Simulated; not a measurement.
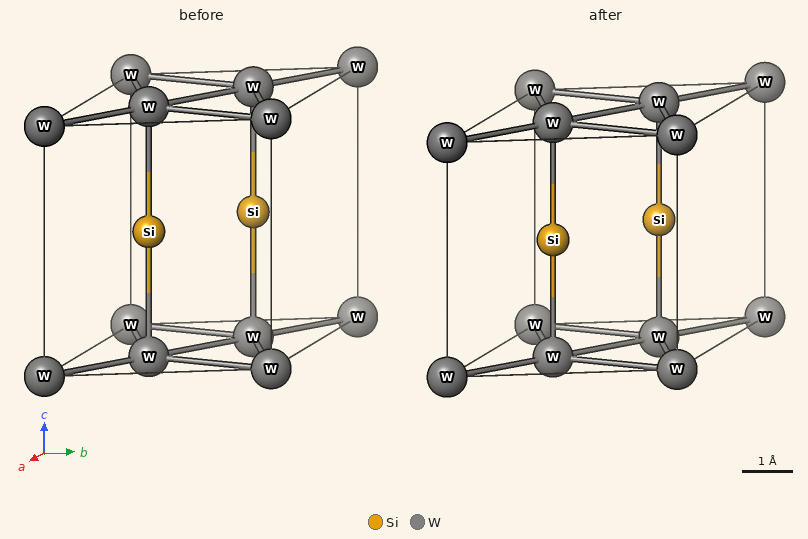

The structure of crystalline Si2W3 (a generated structure, set up in P6/mmm) (coarse preliminary run) before (left) and after (right) a relaxation, at one scale.

The picture is a ball-and-stick view of the cell of the calculation, seen slightly off an axis.

Theory: DFT PBE, scalar-relativistic, plane waves, PAW. Settings: plane-wave cutoff 420 eV; k-point mesh 6 × 6 × 4; occupations gaussian; smearing width 0.1 eV; no spin polarisation; cell and atoms relaxed; force threshold 0.04 eV/Å; at most 70 steps.

Question: What changed between the two?

Answer: Over 2 accepted moves (4 points after the start) the energy falls by 0.383 eV per cell of the calculation. All forces vanish by symmetry, so only the cell relaxes. The pressure goes from −3.51 to 0.11 GPa. The line search rejected the trial step at point 2 of the run, counted from 0. At 1 point the geometry stayed and the basis and grid were re-selected for the new cell (energy shift of 0.6 meV per cell of the calculation at most each time). No atom moves by more than 0.005 Å relative to the cell. The volume changes by −3.5 %, with a = b 4.663 → 4.729 Å (+1.4 %), c 5.253 → 4.928 Å (−6.2 %). Among the contacts that change: Si–W 2.626 → 2.464 Å, W–W 2.692 → 2.730 Å. The space group stays P6/mmm (No. 191). The run took 20 s on 1 thread of Intel(R) Xeon(R) Platinum 8259CL CPU @ 2.50GHz (Skylake/Cascade Lake), with other jobs on the host, peak memory 0.44 GiB.
